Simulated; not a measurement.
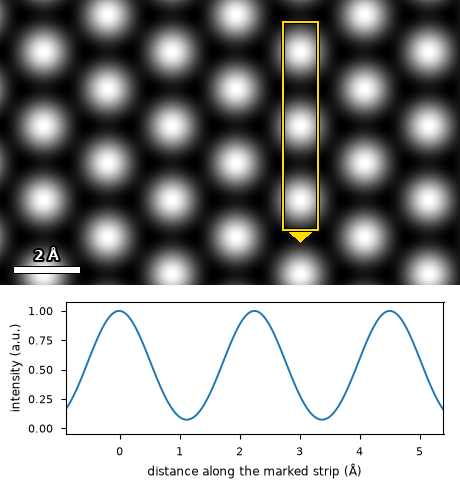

Dark-field STEM-like image of Ir (Fd-3m, No. 227) along [111]. Simulation: incoherent imaging, intensity Z^1.8 per atom, probe width 1.30 Å, thin sample. The probe carries 15 % of its weight in a tail 2.5 times as wide. Model: the geometry given to an electronic-structure calculation, possibly off equilibrium; the starting structure was generated, so it need not be a known form of this composition.

```cif
data_structure
_symmetry_space_group_name_H-M 'P 1'
_symmetry_Int_Tables_number 1
_cell_length_a 5.5271
_cell_length_b 5.5271
_cell_length_c 5.5271
_cell_angle_alpha 90.000
_cell_angle_beta 90.000
_cell_angle_gamma 90.000
_cell_volume 168.85
loop_
_atom_site_label
_atom_site_type_symbol
_atom_site_fract_x
_atom_site_fract_y
_atom_site_fract_z
_atom_site_occupancy
Ir1 Ir 0.75000 0.75000 0.75000 1
Ir2 Ir 0.00000 0.50000 0.00000 1
Ir3 Ir 0.75000 0.25000 0.25000 1
Ir4 Ir 0.00000 0.00000 0.50000 1
Ir5 Ir 0.25000 0.75000 0.25000 1
Ir6 Ir 0.50000 0.50000 0.50000 1
Ir7 Ir 0.25000 0.25000 0.75000 1
Ir8 Ir 0.50000 0.00000 0.00000 1
```

The curve is the intensity along the marked strip, in the direction of its arrowhead, with zero distance at the first column. Brightness is counted from the darkest point of the image.

### List the columns that the line crosses, with their positions.

```json
{"position (Å)": "0.0", "atoms per repeat along the beam": "2 Ir", "height (% of the highest)": "100"}
{"position (Å)": "2.3", "atoms per repeat along the beam": "2 Ir", "height (% of the highest)": "100"}
{"position (Å)": "4.5", "atoms per repeat along the beam": "2 Ir", "height (% of the highest)": "100"}
```

The run behind this (2 atoms in its input) took 18 s on one thread of Intel Xeon Platinum 8259CL (Skylake/Cascade Lake). Command: `dft run input.yaml --threads 1 --pin off --max-ram 3584MiB --backend cpu --events-out ev --progress --plain --runs-dir out`. The host was shared, so the time is rough. The program was a development build.
